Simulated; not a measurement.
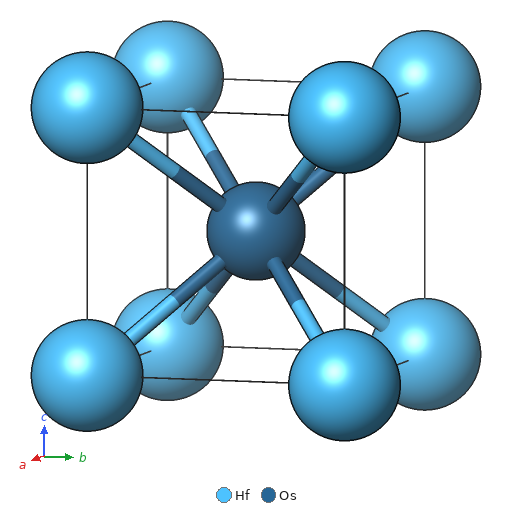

System: HfOs, space group Pm-3m (No. 221) (cell built by us, not taken from a database). The picture shows the conventional cell.

Input file:
```
crystal:
  lattice:
    - [3.2217272656, 0.0, 0.0]
    - [0.0, 3.2217272656, 0.0]
    - [0.0, 0.0, 3.2217272656]
  atoms:
    - { symbol: Hf, position: [0.0, 0.0, 0.0] }
    - { symbol: Os, position: [0.5, 0.5, 0.5] }
basis:
  ecutwfc: 420
  ecutrho_ratio: 4
kpoints:
  mp_grid: { grid: [10, 10, 10] }
hamiltonian:
  xc: pbesol
scf:
  occupations: { method: methfessel_paxton, width: 0.2 }
output: {}
phonons:
  supercell: [2, 2, 2]
  qpath:
    path:
      - [[0.0, 0.0, 0.0], [0.0, 0.5, 0.0], [0.5, 0.5, 0.0], [0.0, 0.0, 0.0], [0.5, 0.5, 0.5], [0.0, 0.5, 0.0]]
      - [[0.5, 0.5, 0.5], [0.5, 0.5, 0.0]]
    npoints: 6
  electrical_resistivity: { mesh: [20, 20, 20], temperatures: [50, 100, 200, 300, 500] }
  superconductivity: { mesh: [20, 20, 20], eliashberg_equations: false }
```

Launched with:
```bash
dft run input.yaml --threads 8 --pin off --max-ram 15360MiB --backend cpu --events-out ev --progress --plain --runs-dir out
```

Calculation: plane-wave density functional theory, PAW datasets, Methfessel-Paxton smearing 0.2 eV: resistivity and Hall coefficient from the Boltzmann equation with scattering by harmonic phonons alone, displaced supercell. Level: PBEsol, no spin polarisation.

```tsv
setting	value
PAW set	soft_2
wave cutoff	420 eV
k mesh	10×10×10
supercell	(2, 2, 2)
fine mesh	20×20×20
```

What does the calculation give for the resistivity xx, resistivity zz and Hall coefficient against temperature? The temperature takes the values 50, 100, 200, 300, 500 K.

The resistivity xx rises from 0.157 μΩ·cm at temperature 50 K to 6.537 μΩ·cm at 500 K. The resistivity zz rises from 0.157 μΩ·cm at temperature 50 K to 6.538 μΩ·cm at 500 K. The Hall coefficient rises from 124.23 ×10⁻¹¹ m³/C at temperature 50 K to 138.36 ×10⁻¹¹ m³/C at 500 K. The transport lambda xx is 0.077.

| temperature (K) | resistivity xx (μΩ·cm) | resistivity zz (μΩ·cm) | Hall coefficient (×10⁻¹¹ m³/C) |
| --- | --- | --- | --- |
| 50 | 0.157 | 0.157 | 124.23 |
| 100 | 0.877 | 0.877 | 138.25 |
| 200 | 2.386 | 2.386 | 138.24 |
| 300 | 3.794 | 3.794 | 138.46 |
| 500 | 6.537 | 6.538 | 138.36 |

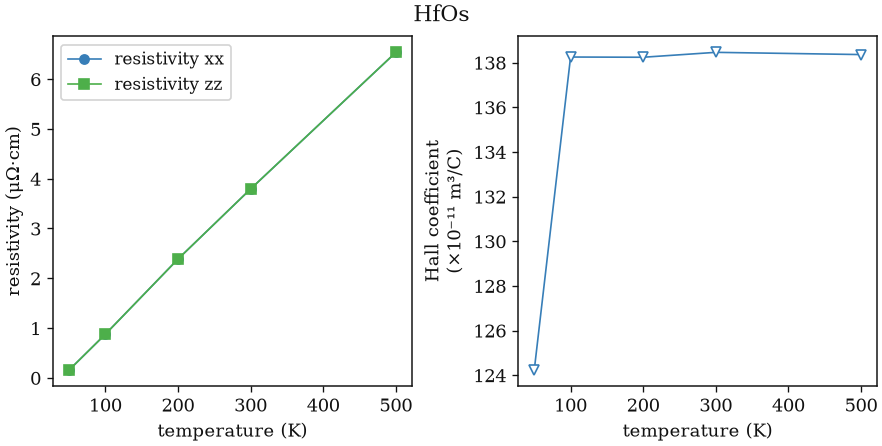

Note: no spin-orbit coupling, which matters for these elements; not converged in the fine mesh; small supercell, couplings not converged in it.

Run time: the PBEsol phonon run behind this needed 61 s of wall time on 8 threads of Arm Neoverse V2, with a peak memory of 3 GiB. The host was shared with other jobs. The program was a development build.
